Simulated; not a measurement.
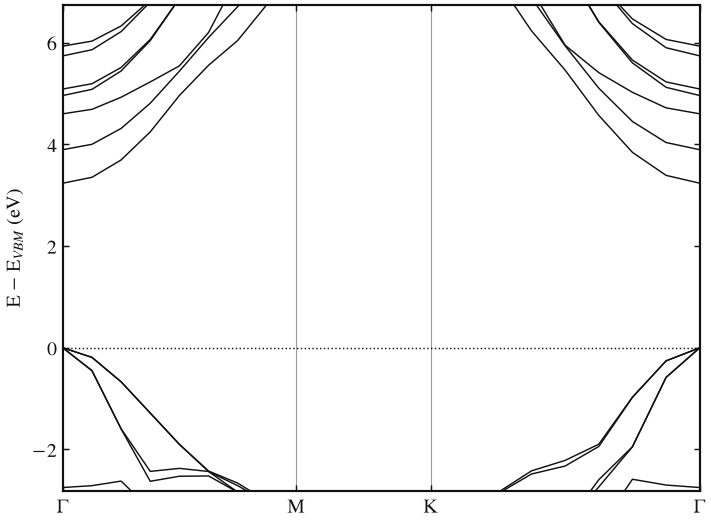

Band structure. Energies are counted from the top of the valence band.

System: HC (slab), 8 atoms in the cell, chair type, bilayer, upper layer turned by 180 degrees and shifted by (0.333, 0.667). Starting structure of the relaxation:

```
C H
1.0
     2.53258    0.00000    0.00000
    -1.26629    2.19328    0.00000
     0.00000    0.00000   43.30536
C H
4 4
Direct
  0.33333 0.66667 0.43629
  0.66667 0.33333 0.42570
  0.00000 0.00000 0.57430
  0.66667 0.33333 0.56371
  0.33333 0.66667 0.46190
  0.66667 0.33333 0.40010
  0.00000 0.00000 0.59990
  0.66667 0.33333 0.53810
```

Level of theory: DFT PBE+D3(BJ), scalar-relativistic, plane waves, PAW, no spin polarisation, 12×12×1 k mesh, 420 eV cutoff.

Metal, semiconductor or insulator, and what is the gap?

Answer. The material is gapped. The gap along this path is 3.24 eV and direct: both edges lie at Γ.

Timing: the PBE+D3(BJ) relaxation behind this (8 atoms in its input) needed 28 s on one thread (processor not recorded). The program was a development build.
